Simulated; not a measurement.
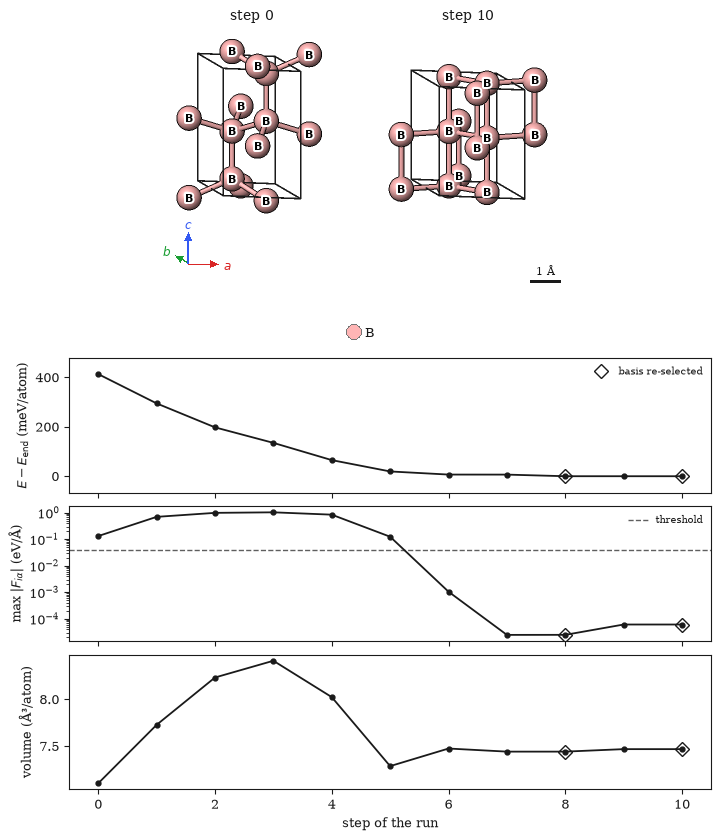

First and last geometry of a relaxation of solid B (built on the lonsdaleite_194 type) (coarse preliminary run), with the history of the run. The picture is a ball-and-stick view of the cell of the calculation, seen slightly off an axis.

Case: lonsdaleite type (P6_3/mmc, No. 194).

The calculation used DFT PBEsol, scalar-relativistic, plane waves, PAW. Settings: plane-wave cutoff 420 eV; k-point mesh 9 × 9 × 4; occupations gaussian; smearing width 0.1 eV; no spin polarisation; cell and atoms relaxed; force threshold 0.04 eV/Å; at most 70 steps.

**What do the curves and the structures tell?**

It converged. The largest moves relative to the cell, 0.24 Å, are those of B atoms. The drawn cell changes as follows: a = b 2.709 → 3.001 Å (+10.8 %), c 4.470 → 3.829 Å (−14.3 %); the volume changes by +5.1 %. Some distances before and after: B–B 2.794 → 1.915 Å, B–B 1.676 → 1.915 Å, B–B 1.661 → 1.733 Å. New near contacts form: B–B (2.79 → 1.91 Å). Bond angles that change, for instance: B–B–B 109.7° → 90.0°, B–B–B 109.3° → 120.0°. The space group (tolerance 0.01 Å) goes from P6_3/mmc (No. 194) to P6/mmm (No. 191). After 8 accepted moves (10 points after the start) the energy has fallen by 413 meV per atom. The largest force component goes from 0.13 to under 0.0001 eV/Å. The pressure goes from 36.77 to −0.12 GPa. The SCF was repeated twice at an unchanged geometry on a basis and grid sized afresh for the cell, which shifted the energy by 6.5 meV per atom at most.

Timing: the PBEsol cell relaxation behind this (4 atoms in its input) needed 15 s on one thread (processor not recorded). The program was a development build.
